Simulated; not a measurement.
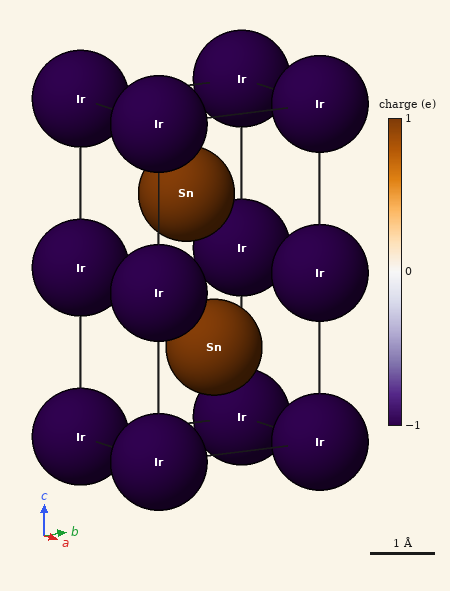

Spheres-only drawing of the structure, looking slightly off an axis. The wireframe shows the simulation cell. The atoms of this SnIr cell are coloured by their Bader charge.

Level of theory and settings: DFT, PAW plane waves, r2SCAN, E_cut = 500 eV, Brillouin-zone sampling on a 10×10×6 mesh, Fermi-Dirac smearing of 0.1 eV, no spin polarisation. The pressure of the cell is 29 GPa.

Which way does the charge move?

Answer. Most positive: Sn; most negative: Ir. Charges: about Sn +1.0 e; Ir -1.0 e.

The structure is a generated cell, made by putting these elements into a known structure type (the compound may or may not exist in this form); no relaxation was done. It went into a calculation with the program.

At this level of theory the cell isn't at rest (compressed, at 29 GPa), so its distances can differ from those at equilibrium, the more so the softer the solid.

Timing: the run behind this (4 atoms in its input) took 35 s on one thread (processor not recorded). The program was a development build.
